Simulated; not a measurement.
## GW calculation, with input and output: CaS

- system: CaS (Pm-3m, 2 atoms in the cell)
- method: DFT, PBE, plane waves, PAW, no spin polarisation

The structure was built on a prototype by a generator. The geometry comes from this level: r2SCAN. It belongs to a series of runs on one base structure; here: G0W0 settings. Figures and captions count atoms from 1; the log counts them from 0 in places.

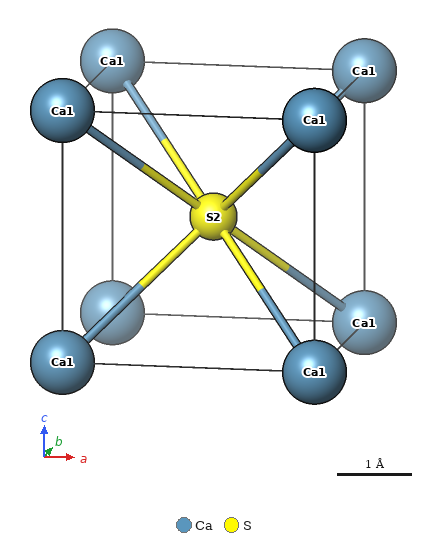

Fig. 1: The input geometry (ball-and-stick view of the cell of the calculation, seen slightly off an axis; atoms are numbered from 1 in the order of the input).

Input
```yaml
crystal:
  lattice:
    - [3.4768654151, 0.0, 0.0]
    - [0.0, 3.4768654151, 0.0]
    - [0.0, 0.0, 3.4768654151]
  atoms:
    - { symbol: Ca, position: [0.0, 0.0, 0.0] }
    - { symbol: S, position: [0.5, 0.5, 0.5] }
kpoints:
  mp_grid: { grid: [4, 4, 4] }
hamiltonian:
  xc: pbe
scf:
  occupations: { method: fixed }
gw:
  n_empty_bands: 60
  ecut_chi: 80
  qp_bands: [v1, c1]
  qp_kpoints: band_edges
  screening: { model: godby_needs }
```

Run as:
```bash
dft run input.yaml --threads 4 --pin off --max-ram 3686MiB --backend cpu --events-out ev --progress --plain --runs-dir out
```

Output
```
Engine: dft, x86_64-unknown-linux-gnu
Pseudopotentials: kind: paw
Pseudopotential: Ca, paw, valence charge 10, recommended cutoff 420 eV (normal), Ca.paw
Pseudopotential: S, paw, valence charge 6, recommended cutoff 420 eV (normal), S.paw
Functional definition: PBE
  parameter kappa = 0.804
  parameter beta = 0.06672455060314922
  exchange = pbe_x(kappa = kappa, mu = beta*pi^2/3)
  correlation = pbe_c(beta = beta)
Crystal: 2 atoms, lattice volume = 42.030 Å³
Basis set: ecut = 420 eV, 799 PW (Γ)
Bands: 12, of which v1, the nominal top of the filled ones, is band 8 counted from 1 (7 counted from 0)
Symmetry: 48 space group operations
Space group: Pm-3m (ITA 221), of the structure as read, at distance tolerance 3.5e-5 Å
k-points: 10 of 64
Non-local potential: Ca, projectors of the file, l = 0: 3, l = 1: 2, l = 2: 2
Non-local potential: S, projectors of the file, l = 0: 2, l = 1: 2, l = 2: 2
PAW form: soft (Blöchl's): semilocal exchange-correlation on the pseudo side does not see the compensation charge
PAW one-centre angular grid: Ca, 110 points (default); XC on 64 Gauss nodes
PAW one-centre angular grid: S, 110 points (default); XC on 64 Gauss nodes
Initial density: superposition of atomic densities (neutral atoms: chi_scale 0, normalization atom), corrected by the library's trained network
Initial wavefunctions: pseudopotential atomic-orbital guess
Functional: x = pbe(κ = 0.804, μ = 0.2195149727645171), c = pbe(β = 0.06672455060314922)
SCF iter   1: F=—  HF=-2722.462525 eV  |F-HF|=—  |Δ(HF+E_count)|=         —  Δρ=1.88e-3  dr2=2.90e-3  ethr=1.77e-3  ⟨swp⟩=4.6  Hψ=678  notcnv=0  defer=4
preconditioner: auto → none  [insulator: Δε(μ)=1.346 eV  Ē_g=8.653 eV  n_scr=6 (ndim 8)  ℏωp=16.2 eV  f_vac=0.000  ε∞_Penn≈4.5]
SCF iter   2: F=—  HF=-2722.462052 eV  |F-HF|=—  |Δ(HF+E_count)|=   4.73e-4  Δρ=1.14e-3  dr2=6.14e-4  ethr=1.81e-5  ⟨swp⟩=2.3  Hψ=268  notcnv=0  defer=18
SCF iter   3: F=—  HF=-2722.461951 eV  |F-HF|=—  |Δ(HF+E_count)|=   1.02e-4  Δρ=4.65e-4  dr2=4.54e-5  ethr=3.84e-6  ⟨swp⟩=2.0  Hψ=172  notcnv=0  defer=18
SCF iter   4: F=—  HF=-2722.462041 eV  |F-HF|=—  |Δ(HF+E_count)|=   9.00e-5  Δρ=8.41e-5  dr2=6.01e-6  ethr=2.84e-7  ⟨swp⟩=2.6  Hψ=214  notcnv=0  defer=11
iter 5 did not close the SCF: its close was put off for the readings that it lacked (scf_convergence_deferred on its scf_iter line)
SCF iter   5: F=-2722.462039 eV  HF=-2722.462039 eV  |F-HF|=3.22e-8  |Δ(HF+E_count)|=   1.68e-6  Δρ=8.66e-6  dr2=4.79e-8  ethr=3.76e-8  ⟨swp⟩=2.0  Hψ=148  notcnv=0  defer=10
SCF iter   6: F=-2722.462039 eV  HF=-2722.462039 eV  |F-HF|=2.06e-10  |Δ(HF+E_count)|=   5.75e-9  Δρ=7.26e-7  dr2=2.93e-10  ethr=2.99e-10  ⟨swp⟩=3.5  Hψ=619  notcnv=0
SCF 1 converged in 6 iterations: F = -2722.462039 eV  dr2 = 2.93e-10
  greatest PAW one-centre occupation: 0.995 electrons in one spin orbital (limit 2), on the Ca atom at site 0 (counted from 0), in its partial waves of l = 0
NSCF: frozen V_eff on 10 k-points
G₀W₀ screening: q 1/10
G₀W₀ screening: q 2/10 (q-point 4)
G₀W₀ screening: q 3/10 (q-point 5)
G₀W₀ screening: q 4/10 (q-point 8)
G₀W₀ screening: q 5/10 (q-point 7)
G₀W₀ screening: q 6/10 (q-point 2)
G₀W₀ screening: q 7/10 (q-point 9)
G₀W₀ screening: q 8/10 (q-point 3)
G₀W₀ screening: q 9/10 (q-point 6)
G₀W₀ screening: q 10/10
G₀W₀ self-energy: k 1/2
G₀W₀ self-energy: k 2/2
SCF converged after 6 iterations
Free energy (F): -2722.462039 eV
Harris-Foulkes:  -2722.462039 eV  (|F-HF|=2.06e-10)
Internal energy: -2722.462039 eV  (E = F + TS)
E sigma→0 (E₀):  -2722.462039 eV
Fermi energy:    8.264295 eV
--- Per-component energies (eV) ---
  E_band       = -117.704910
  E_kinetic    = 386.816068
  E_local      = -749.950195  (includes V_loc(G=0)·N_el)
  E_nonlocal   = 91.692964
  E_hartree    = 242.109279
  E_xc         = -236.195604
  E_vxc        = -261.084295  (∫ρ·V_xc dr)
  E_paw        = -1458.601711  (= ΣΔE_a)
  E_vpaw       = -69.398073  (= ΣTr[D̂ρ^β])
  E_aug_tail   = -0.000004  (compensation charges beyond the density's cutoff)
  E_ewald      = -998.332836
  E_smearing   = -0.000000  (= −TS)
  E_closure    = -0.000000  (closes the sum)
  Σ components = -2722.462039   (vs F -2722.462039, Δ=0.00e0)
--- Band table (eV; the first three rows and the last of 10) ---
  k-point 0: bands = ["-32.5556", "-13.4570", "-13.4570", "-13.4570", "-4.3126", "7.5244", "7.5244", "7.5244", "9.6797", "9.6797", "11.4917", "13.3405"]
  k-point 1: bands = ["-32.5446", "-13.5985", "-13.4440", "-13.4440", "-3.9081", "5.0884", "7.4110", "7.4110", "10.1306", "11.3407", "13.3909", "13.5085"]
  k-point 2: bands = ["-32.5336", "-13.7352", "-13.4310", "-13.4310", "-3.4282", "3.5552", "7.2913", "7.2913", "10.7546", "13.6747", "13.6915", "14.0127"]
  k-point 9: bands = ["-32.4925", "-13.6317", "-13.6317", "-13.6317", "-2.4840", "4.6504", "4.6504", "4.6504", "13.0644", "13.0644", "13.0644", "14.5433"]
--- G₀W₀: ω_p = 22.9105 eV, 64 q-points, 60 empty bands' worth ---
  eigenvalues of the whole cell's RPA ε∞ on this k-mesh (on a slab, of 1 + 4πα/V) = 7.6052, 7.6052, 7.6052; static W/v taken at q = 0 is 0.131489
  GN-PPA: 76374/301531 pairs with Re ω̃² < 0 across q-mesh
  bands read: the sum over 68 bands ends inside a degenerate multiplet in 5 slots, whose members it reads at an even weight; the widest, k=0: bands 67 to 69 (counted from 1) at 2/3 each
  gw.qp_kpoints: band_edges: 2 of 10 stored k-points solved, in 1 pass; an edge of the gap read off the rows below is read off those points alone
    valence top: of the k-points left out ik 4 came nearest to being solved in a further pass, in band 8 (counted from 1, as in the quasiparticle table): it holds the edge there only if its correction is more favourable than any solved in that band by at least 0.565 eV; those differ by 0.113 eV
    conduction bottom: of the k-points left out ik 1 came nearest to being solved in a further pass, in band 9 (counted from 1, as in the quasiparticle table): it holds the edge there only if its correction is more favourable than any solved in that band by at least 0.559 eV; those differ by 0.300 eV
    ik  band        ε_KS         Σx   Σc(E_QP)       V_xc       Z   E_QP_lin       E_QP  E_QP is
     0     8      7.5244   -17.9980     2.4418   -15.0221  0.7814     6.9885     6.9904  root
     0     9      9.6797    -6.3065    -4.6088   -11.9712  0.8060    10.7441    10.7356  root
     5     8      8.2643   -18.1993     2.2055   -15.5730  0.7829     7.8424     7.8435  root
     5     9      9.5714    -6.0559    -4.3608   -11.1730  0.8093    10.3317    10.3277  root
```

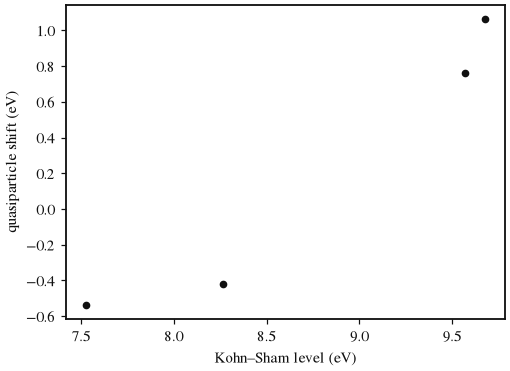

Fig. 2: Quasiparticle corrections (linearised) against the Kohn–Sham levels, for the bands and k-points computed. On this mesh the gap goes from 1.31 to 2.48 eV.

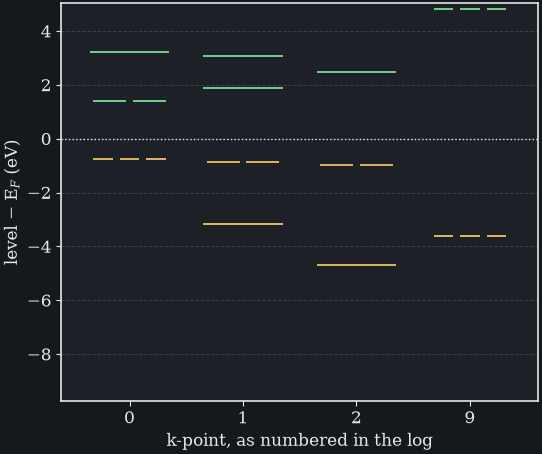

Fig. 3: Kohn–Sham levels near the Fermi level (dotted) at the few k-points that the log prints; levels within 0.02 eV of each other stand side by side. Among these points the highest filled and lowest empty levels are 2.16 eV apart; the gap on the full mesh, 1.31 eV, has an edge at a point that isn't printed.

Summary

| quantity | value |
| --- | --- |
| outcome | converged |
| space group (tolerance 0.01 Å) | Pm-3m (221) |
| electrons treated | 16 |
| free energy | −2722.4620 eV |
| Fermi energy | 8.264 eV |
| gap on the k-point mesh | 1.31 eV |
| quasiparticle gap on the mesh | 2.48 eV |
| hardware | 4 threads of an x86-64 CPU, shared host |
| wall time | 4.7 s (CPU time 11 s) |
| peak memory | 0.31 GiB |

Remarks

Settings chosen away from the usual ones: G0W0 settings. The GW levels are not extrapolated in basis or mesh.
